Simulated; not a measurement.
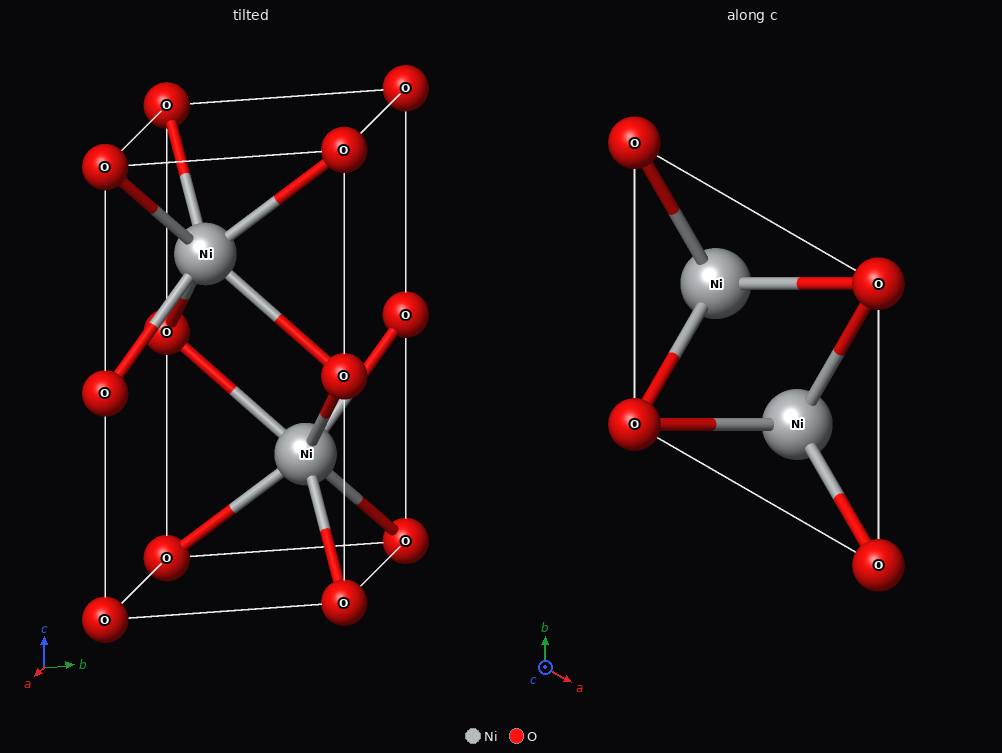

Structure drawing (ball-and-stick), viewed slightly off an axis and along the c axis. The frame is the conventional unit cell; atoms at its boundary are shown with their periodic copies. Cell: a = 2.84 Å, b = 2.84 Å, c = 5.36 Å, α = 90.00°, β = 90.00°, γ = 120.00°.

Origin of the cell: a structure type filled with these elements by a generator (whether the compound takes this form wasn't checked). Earlier steps of the study may have refined or changed the cell and positions. An electronic-structure calculation with the program was run on it.

Question: Characterise what is shown.

Answer: Formula: NiO. The lattice is primitive hexagonal and the space group P6_3/mmc (No. 194). It adopts the structure known as anti-NiAs type. In the cell are 2 Ni, 2 O, which makes 2 formula units. Ni bonds to six O in a trigonal prismatic arrangement at about 2.1 Å. O sits among six Ni in a distorted octahedral arrangement at about 2.1 Å. The bonds build a three-dimensional framework.

Calculation details: unnamed code, DFT PBE, scalar-relativistic, plane waves, PAW; plane-wave cutoff 420 eV, k-grid 18×18×10, Gaussian smearing of 0.1 eV, collinear spins.

Question: Which atoms carry magnetic moments in this run, and how do they order?

Answer: The state reached is ferromagnetic. Sizes: Ni 1.4 μB; net moment 3.6 μB in the run's cell of 4 atoms.

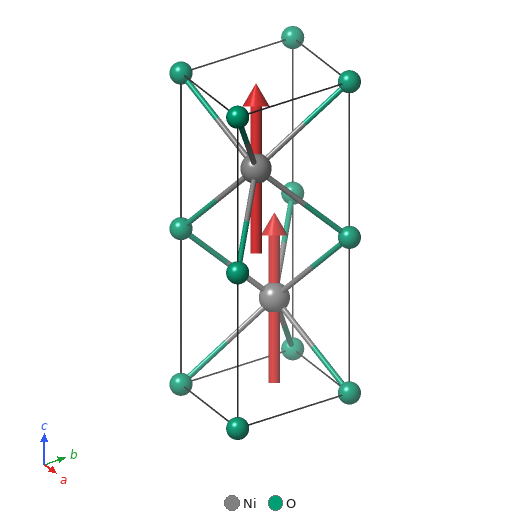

Site moments above 0.25 μB as arrows, small induced ones on non-metal atoms left out (red along the largest or up, blue against, purple across). The run's cell of 4 atoms is drawn.

Question: Is it conducting or gapped at this level?

Answer: No gap: in this calculation bands cross the Fermi level.

Question: How charged are the atoms, by the Bader scheme?

Answer: Ni +1.06 e; O -1.06 e.

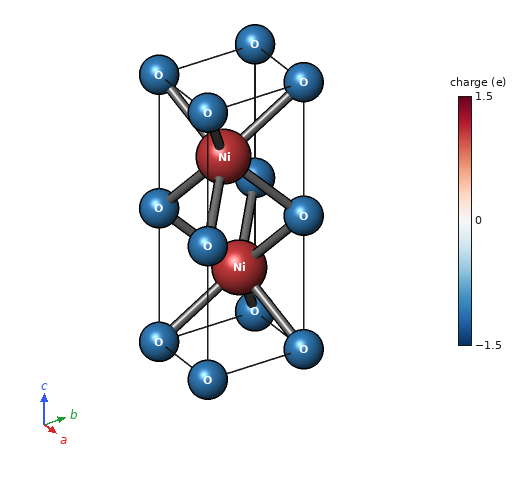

The atoms coloured by those charges. The run's cell of 4 atoms is drawn.

Question: Can this geometry be taken as optimised?

Answer: Yes. All forces vanish to within 0.01 eV/Å. The pressure is 0.0 GPa, close to zero.

Cost: the run behind this (4 atoms in its input, 2 SCF iterations) took 88 s of wall time on one thread of Arm Neoverse V1, with a peak memory of 0.63 GiB. Command: `dft run input.yaml --threads 1 --pin off --max-ram 2560MiB --backend cpu --events-out ev --progress --plain --runs-dir out`. The host was shared, so the time is rough. The program was a development build.
